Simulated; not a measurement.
System: Ti (space group Fd-3m).

Computed with an electronic-structure code: plane-wave DFT, scalar-relativistic PAW made under PBE with cores redone for the functional, no dispersion; the given relaxed cell is scaled uniformly, energy at zero smearing counts from the unscaled cell, pressure at the given Fermi-Dirac smearing is positive in compression. All runs: no spin polarisation.

wave cutoff 420 eV; smearing width 0.1 eV; k mesh 11×11×11.

V(given) differs: RPBE 24.68 Å³/atom, PBEsol 21.18 Å³/atom, LDA 19.26 Å³/atom, revPBE 24.26 Å³/atom.

What does the calculation give for the energy change per atom against V/V(given), with one curve for each functional? The cases: RPBE; PBEsol; LDA; revPBE.

The fitted equilibrium volumes, smallest first, are LDA 19.05, PBEsol 20.94, revPBE 23.78, RPBE 24.17 Å³/atom. The fitted bulk moduli, smallest first, are RPBE 29.0, revPBE 30.4, PBEsol 35.7, LDA 36.5 GPa.

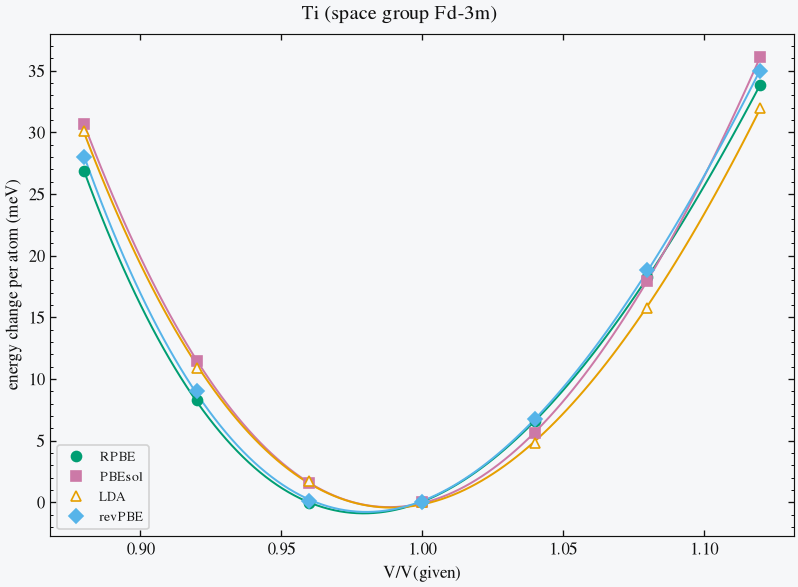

Cost: 28 timed runs behind this (inputs of 2 atoms) took 0.91 to 1.7 s of wall time each (median 1.1 s), on 2 threads of Arm Neoverse V1 or Arm Neoverse V2. The hosts were shared, so the times are rough. The program was a development build.
